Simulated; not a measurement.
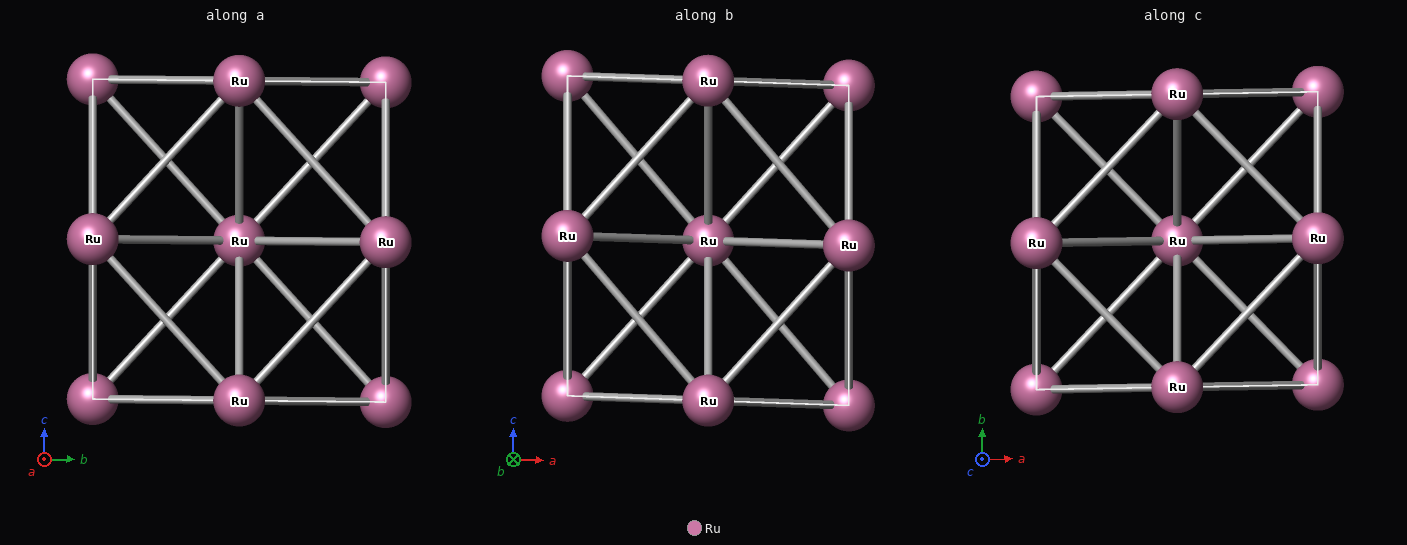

View along the a axis, along the b axis and along the c axis, drawn as a ball-and-stick model. The drawn cell (a repeat of the simulation cell) is drawn as a box.

Lattice parameters: a = 3.6262 Å, b = 3.7732 Å, c = 4.1196 Å, α = 90.630°, β = 91.971°, γ = 88.996°.

Write the structure as a CIF in P1 with every atom of the cell.

```cif
data_structure
_symmetry_space_group_name_H-M 'P 1'
_symmetry_Int_Tables_number 1
_cell_length_a 3.6262
_cell_length_b 3.7732
_cell_length_c 4.1196
_cell_angle_alpha 90.630
_cell_angle_beta 91.971
_cell_angle_gamma 88.996
_cell_volume 56.32
loop_
_atom_site_label
_atom_site_type_symbol
_atom_site_fract_x
_atom_site_fract_y
_atom_site_fract_z
_atom_site_occupancy
Ru1 Ru 0.5000 0.0000 0.0000 1
Ru2 Ru 0.0000 0.0000 0.5000 1
Ru3 Ru 0.0000 0.5000 0.0000 1
Ru4 Ru 0.5000 0.5000 0.5000 1
```

The picture shows a generated cell, made by substituting some atoms of a known structure; the geometry isn't optimised. A calculation with the program used it as input.

At this level of theory the cell isn't at rest (stretched, at -8 GPa), so its distances can differ from those at equilibrium, the more so the softer the solid.

Time and hardware: the run behind this needed 22 s of wall time on one thread (processor not recorded). The program was a development build.
